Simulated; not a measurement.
Single-point calculation, with input and output: CaS

The run: single-point calculation of CaS (Pm-3m, 2 atoms in the cell). Method and program: DFT, PBEsol, plane waves, PAW, Ueff = 4 eV on S f.

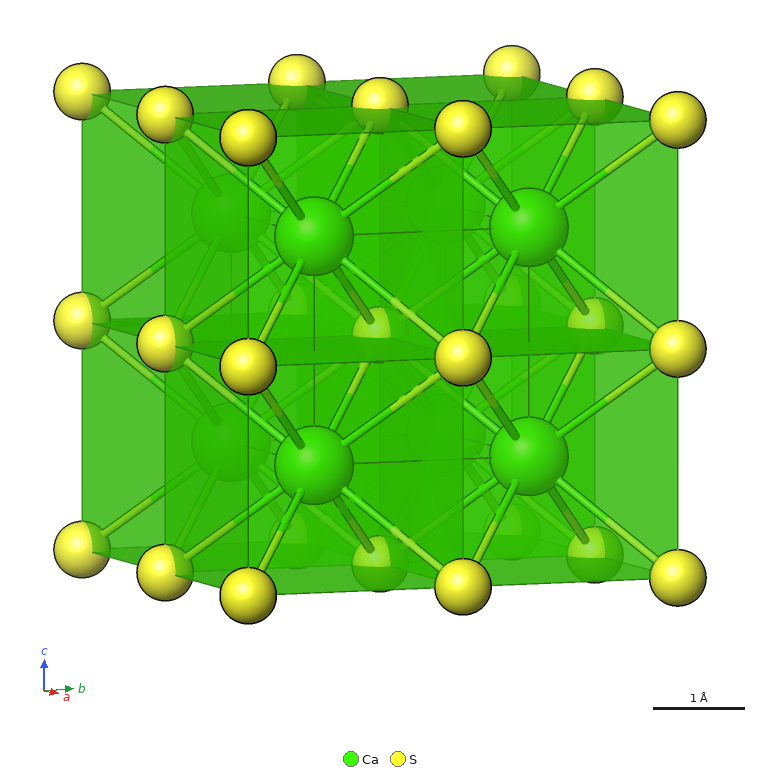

The structure as given in the input (polyhedral view of the cell of the calculation, seen slightly off an axis; polyhedra are completed across the faces of the cell). An atom can appear more than once, as a periodic image.

## Input
```yaml
crystal:
  lattice:
    - [2.5326003483, 0.0, 0.0]
    - [0.0, 2.5326003483, 0.0]
    - [0.0, 0.0, 2.5326003483]
  atoms:
    - { symbol: Ca, position: [0.0, 0.0, 0.0] }
    - { symbol: S, position: [0.5, 0.5, 0.5] }
kpoints:
  mp_grid: { grid: [13, 13, 13] }
  band_path:
    path:
      - [0.0, 0.0, 0.0]
      - [0.0, 0.5, 0.0]
      - [0.5, 0.5, 0.0]
      - [0.0, 0.0, 0.0]
      - [0.5, 0.5, 0.5]
      - [0.0, 0.5, 0.0]
      - [0.5, 0.5, 0.5]
      - [0.5, 0.5, 0.0]
    npoints: 8
scf:
  occupations: { method: fermi_dirac, width: 0.05 }
  max_iter: 50
hamiltonian:
  xc: pbesol
  pseudopotentials: { kind: paw }
  hubbard: { sites: [{ species: S, l: f, u_eff: 4.0 }] }
output:
  forces: true
  stress: true
  eigenvalues: true
  populations: true
```

Machine: 1 thread of Arm Neoverse V1, 112 GiB of memory available, shared host.

Launch command:
```bash
dft run input.yaml --threads 1 --pin off --max-ram 2048MiB --backend cpu --events-out ev --progress --plain --runs-dir out
```

## The program's output
```
Error: inconsistent input (hamiltonian.hubbard.sites[].l, hamiltonian.hubbard.sites[].shell): the file of S doesn't list 4f, and it can't be added: PBE doesn't bind the shell 4f of the free atom, whose level lies at +1.13 eV. Type an atom or ion with it (hamiltonian.pseudopotentials.projection_atoms), take another file or name another shell
```

## Outcome

```json
{"quantity": "outcome", "value": "refused by the program"}
{"quantity": "space group (tolerance 0.01 Å)", "value": "Pm-3m (221)"}
```

## What went wrong

This input holds a deliberate fault: a U on a shell that isn't there (`hamiltonian.hubbard`). The program refused the input: “inconsistent input (hamiltonian.hubbard.sites[].l, hamiltonian.hubbard.sites[].shell): the file of S doesn't list 4f, and it can't be added: PBE doesn't bind the shell 4f of the free atom, whose level lies at +1.13 eV …”

Run time: the run behind this (2 atoms in its input) lasted 0.17 s of wall time on one thread of Arm Neoverse V1. The machine was shared, and the program was a development build.
